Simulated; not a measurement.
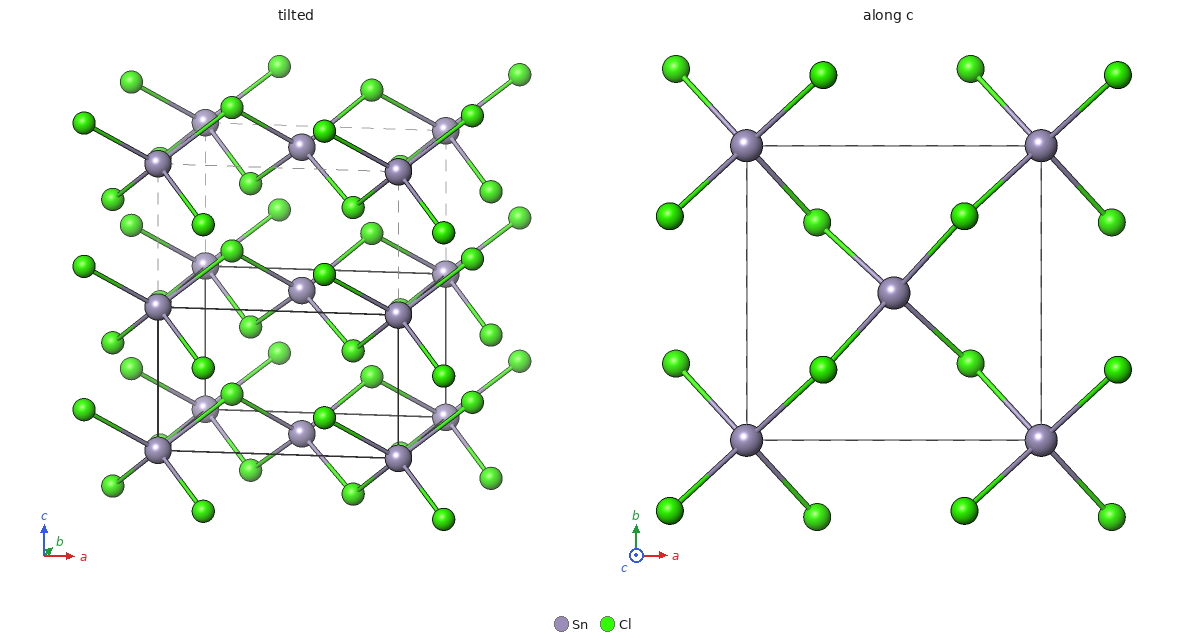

We look at a ball-and-stick model of the crystal slightly off an axis and along the c axis. The drawing covers 1×1×2 cells, and the solid lines enclose one conventional unit cell. Some atoms of the next cells are drawn as well.

SnCl2, space group P-42_1m (No. 113), a = 6.82 Å, b = 6.82 Å, c = 4.05 Å, α = 90.00°, β = 90.00°, γ = 90.00°.

Electronic-structure method: unnamed code, DFT PBE, scalar-relativistic, plane waves, PAW. Parameters: plane-wave cutoff 420 eV, a 4×4×8 k-point grid, Gaussian smearing of 0.02 eV, no spin polarisation.

**Classify it as metallic or gapped, with the value.**

A semiconductor at this level, with a gap of 0.73 eV on the k-mesh (the true edges may lie between mesh points, so the gap can be somewhat smaller).

Starting structure: a random cell made by a generator, so it need not be a real form of the compound. A relaxation with the program, DFT PBE, scalar-relativistic, plane waves, PAW gave the geometry drawn.

Cost: the PBE cell relaxation behind this (6 atoms in its input) took 38 s of wall time on one thread of Intel Xeon Platinum 8488C (Sapphire Rapids), with a peak memory of 0.52 GiB. The host was shared, and the program was a development build.
